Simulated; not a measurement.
**Hf₃O: density, localisation and related maps**

The calculation's input:

```
crystal:
  lattice:
    - [2.7983749325, 1.6156425206, 5.1338043333]
    - [-2.7983749325, 1.6156425206, 5.1338043333]
    - [0.0, -3.2312850412, 5.1338043333]
  atoms:
    - { symbol: Hf, position: [0.5870222605, 0.9129777395, 0.25] }
    - { symbol: Hf, position: [0.25, 0.5870222605, 0.9129777395] }
    - { symbol: Hf, position: [0.9129777395, 0.25, 0.5870222605] }
    - { symbol: Hf, position: [0.4129777395, 0.0870222605, 0.75] }
    - { symbol: Hf, position: [0.75, 0.4129777395, 0.0870222605] }
    - { symbol: Hf, position: [0.0870222605, 0.75, 0.4129777395] }
    - { symbol: O, position: [0.0, 0.0, 0.0] }
    - { symbol: O, position: [0.5, 0.5, 0.5] }
basis:
  ecutwfc: 420
kpoints:
  mp_grid: { grid: [6, 6, 6] }
  band_path:
    path:
      - [[0.0, 0.0, 0.0], [0.5, 0.5, 0.5], [0.76730647, 0.23269353, 0.5]]
      - [[0.5, -0.23269353, 0.23269353], [0.5, 0.0, 0.0], [0.0, 0.0, 0.0], [0.36634676, -0.36634676, 0.0]]
      - [[0.63365324, 0.0, 0.36634676], [0.5, 0.0, 0.5], [0.0, 0.0, 0.0]]
    npoints: 14
hamiltonian:
  xc: pbe
scf:
  occupations: { method: gaussian, width: 0.1 }
  n_extra_bands: 20
output:
  forces: true
  stress: true
  eigenvalues: true
  populations: true
  dos: { projected: true, de: 0.02, nscf_kmesh: { grid: [8, 8, 8] } }
  bader: true
  write_density: true
  write_potential: true
  elf: true
  volumetric_format: npy
```

Launched as:

```sh
dft run input.yaml --threads 1 --pin off --max-ram 2560MiB --backend cpu --events-out ev --progress --plain --runs-dir out
```

Below, planes, directions and counts refer to the conventional cell (a = 5.60 Å, b = 5.60 Å, c = 15.40 Å, α = 90.00°, β = 90.00°, γ = 120.00°).

Space group R-3c; a generated structure, not necessarily the stable one.

The calculation used DFT PBE, scalar-relativistic, plane waves, PAW.

Core electrons are frozen (PAW), and the valence fields are smoothed inside the atomic spheres.

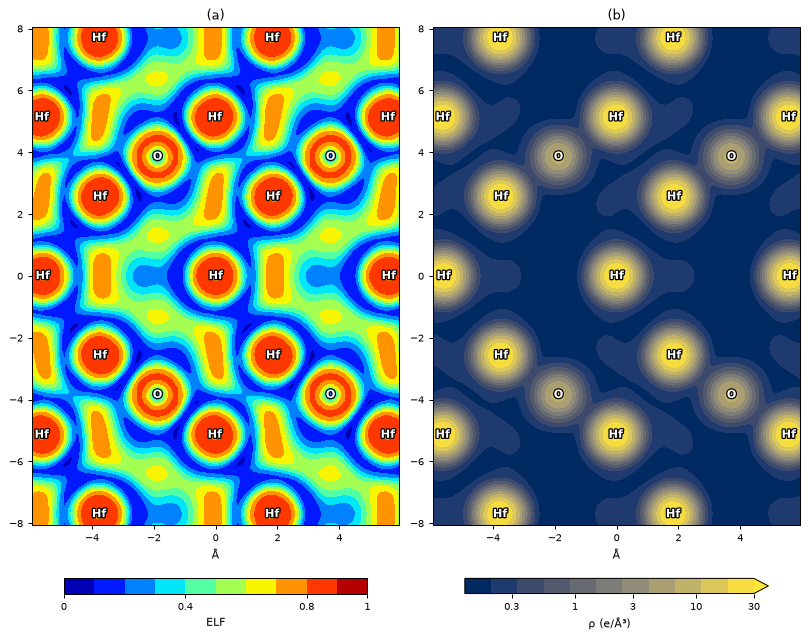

Figure 1. (a) ELF; (b) valence electron density on the (010) plane of the conventional cell.

What does the map show?

- Atoms in the plane: Hf and O.
- Hf–O (2.26 Å): the density is about 0.45 e/Å³ at the midpoint; the ELF peaks at about 0.80 in the valence shell of O, 0.6 Å from its nucleus, and drops to about 0.10 between the two atoms (no localised pair shows between them).
- Hf–Hf (3.17 Å): the density is about 0.17 e/Å³ at the midpoint; the ELF is about 0.15 at the midpoint; no localised pair shows between them.
- Hf–Hf (3.19 Å): ρ at the midpoint is about 0.19 e/Å³; the ELF is about 0.30 at the midpoint (no shared electron pair shows on this line).
- Between the atoms the lowest density in this plane is 0.12 e/Å³.
- The ELF has a maximum of about 0.80 in the space between the atoms, on no atom or two-centre bond.
- The features right at Hf lie inside the PAW spheres, where the map follows smoothed inner orbitals and isn't to be read closely.

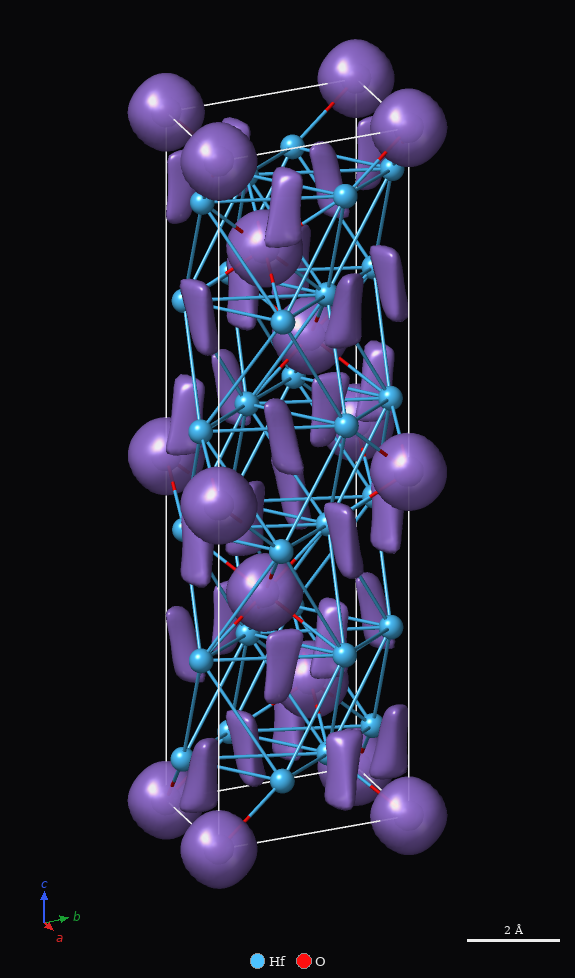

Figure 2. Isosurface of the ELF at 0.65 (purple), seen slightly off an axis. Core shells and regions of very low density are left out. Sticks mark near contacts.

Where are the electrons localised?

At this value the surface marks out six regions wrapped around O (the valence shell of each) and 18 pockets between the atoms, centred on no nucleus (multi-centre or interstitial), counted in one cell of 24 atoms. Any copies at cell faces, edges or corners count once.

What Bader charges does the calculation give?

Electrons move from Hf towards O. Bader charges: Hf +0.49 and O −1.48 e.

Metal or insulator at this level of theory?

It has no gap at the Fermi level at this level of theory.

Cost: the PBE single point behind this (8 atoms in its input) needed 3.2 min (wall time) on one thread of Arm Neoverse V2, with a peak memory of 0.99 GiB. The host was shared with other jobs. The program was a development build.
